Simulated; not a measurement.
System: Mo (space group Pm-3m).

Method: plane-wave DFT, scalar-relativistic PAW made under PBE with cores redone for the functional, no dispersion; the given relaxed cell is scaled uniformly, energy at zero smearing counts from the unscaled cell, pressure at the given Fermi-Dirac smearing is positive in compression. All runs: no spin polarisation.

- wave cutoff: 420 eV
- smearing width: 0.1 eV

Settings that differ: RPBE: k mesh 13×13×13; revPBE: k mesh 14×14×14; V(given) differs: RPBE 17.94 Å³/atom, revPBE 17.86 Å³/atom.

Describe the result: the pressure against V/V(given), with one curve for each functional. The cases: RPBE; revPBE.

The fitted equilibrium volumes, smallest first, are revPBE 17.74, RPBE 17.82 Å³/atom. The fitted bulk moduli, smallest first, are revPBE 184, RPBE 185 GPa. For RPBE, the pressure falls from 29.39 GPa at V/V(given) 0.88 to −16.78 GPa at 1.12, and changes sign near 1.00. For revPBE, the pressure falls from 29.06 GPa at V/V(given) 0.88 to −16.81 GPa at 1.12, and changes sign near 1.00.

RPBE:
```
V/V(given)  pressure (GPa)
      0.88           29.39
      0.92           17.05
      0.96            7.11
      1.00           -0.90
      1.04           -7.37
      1.08          -12.58
      1.12          -16.78
```

revPBE:
```
V/V(given)  pressure (GPa)
      0.88           29.06
      0.92           16.88
      0.96            7.04
      1.00           -0.92
      1.04           -7.37
      1.08          -12.59
      1.12          -16.81
```

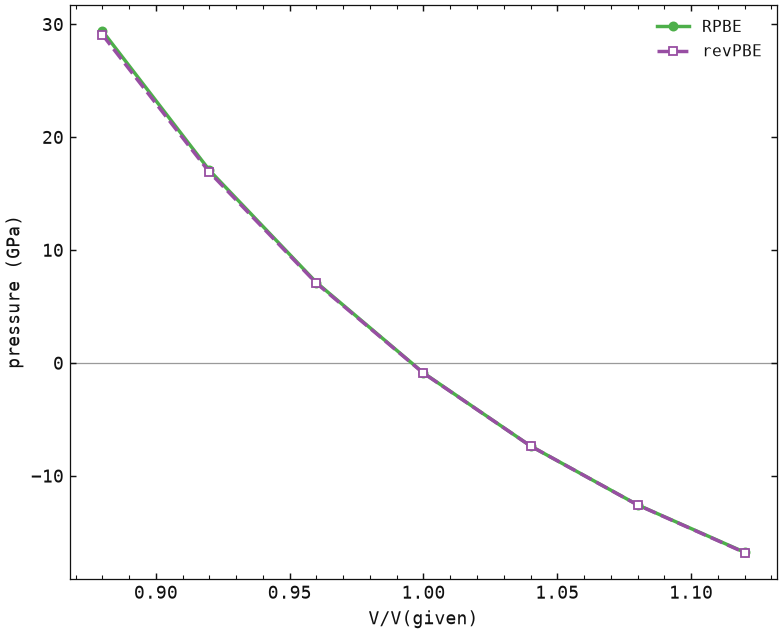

Wall times: RPBE equation of state (7 runs), 0.68 to 0.97 s each; revPBE equation of state (7 runs), 0.79 to 1.1 s each. They ran on 2 threads (processor not recorded). The times give a sense of scale, and aren't a controlled comparison. The program was a development build.
